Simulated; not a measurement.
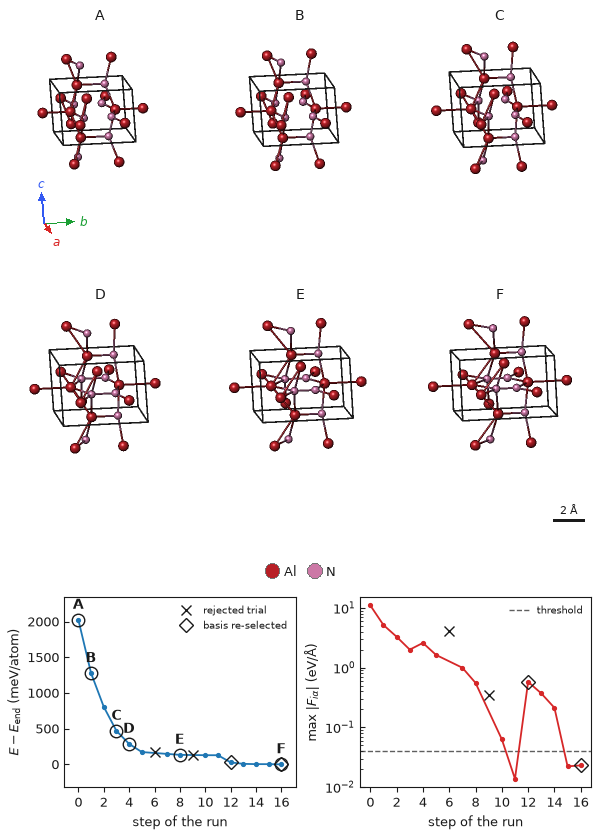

Frames of a relaxation of crystalline AlN (a generated structure, set up in P2) (coarse preliminary run), marked on the history of the run. The picture is a ball-and-stick view of the cell of the calculation, seen slightly off an axis.

Level of theory: DFT PBE, scalar-relativistic, plane waves, PAW. (plane-wave cutoff 420 eV; k-point mesh 6 × 4 × 6; occupations gaussian; smearing width 0.1 eV; no spin polarisation; cell and atoms relaxed; force threshold 0.04 eV/Å; at most 70 steps)

**What happens along the run?**

The energy falls by 2025 meV per atom in 12 accepted moves (16 points after the start). The largest force component goes from 11 to 0.023 eV/Å. The pressure goes from 94.09 to 0.01 GPa. The line search rejected the trial steps at points 6, 9 of the run, counted from 0. At 2 points the geometry stayed and the basis and grid were re-selected for the new cell (energy shift of 100 meV per atom at most each time). The largest move relative to the cell is that of an Al atom, 0.72 Å along +b. Largest moves by element: Al 0.72 Å, N 0.67 Å. Cell: a 3.522 → 3.305 Å (−6.2 %), b 4.887 → 6.379 Å (+30.5 %), c 3.522 → 4.016 Å (+14.0 %), β 113.8° → 103.6°. Volume +48.4 %. Some distances before and after: Al–Al 1.870 → 2.622 Å, Al–Al 1.852 → 2.595 Å, N–N 1.870 → 1.376 Å, N–N 1.923 → 2.404 Å. New near contacts form: N–N (1.87 → 1.38 Å). Among the angles between lasting bonds that change: Al–Al–Al 143.9° → 101.4°, N–Al–N 143.9° → 103.0°, Al–N–Al 143.9° → 103.0°. The space group stays P2 (No. 3). The run took 2.6 min on 1 thread of Arm Neoverse V1, with other jobs on the host, peak memory 0.39 GiB. Energy changes below include the shifts from bases selected anew. From step 0 to 1: an Al atom moves most (0.10 Å), volume +9.3 %, energy −747 meV per atom. From step 1 to 3: an Al atom moves most (0.25 Å), volume +18.8 %, energy −809 meV per atom. From step 3 to 4: an N atom moves most (0.14 Å), volume +6.0 %, energy −183 meV per atom. From step 4 to 8: an N atom moves most (0.23 Å), volume +2.3 %, energy −153 meV per atom. From step 8 to 16: an N atom moves most (0.10 Å), volume +5.5 %, energy −133 meV per atom.

```
step  E − E(0), meV/atom  largest force component, eV/Å  pressure, GPa  volume, Å³/atom                      note
   0                0.00                        11.0407          94.09            9.243                          
   1             -746.86                         5.1833          59.88           10.098                          
   2            -1218.26                         3.2965          35.20           10.990                          
   3            -1555.41                         2.0046          15.67           11.997                          
   4            -1738.25                         2.5981           5.49           12.714                          
   5            -1852.31                         1.6341           1.34           13.041                          
   6            -1846.93                         4.1883           0.92           13.159                  rejected
   7            -1878.24                         0.9975          -0.33           13.069                          
   8            -1891.63                         0.5567          -0.07           13.002                          
   9            -1889.37                         0.3470           2.30           12.676                  rejected
  10            -1896.39                         0.0631          -0.32           12.965                          
  11            -1896.83                         0.0137           0.08           12.888                          
  12            -1997.19                         0.5791           6.26           12.888  same geometry, new basis
  13            -2017.79                         0.3707           2.11           13.354                          
  14            -2021.52                         0.2127           0.56           13.692                          
  15            -2021.86                         0.0222          -0.04           13.714                          
  16            -2024.62                         0.0230           0.01           13.714  same geometry, new basis
```
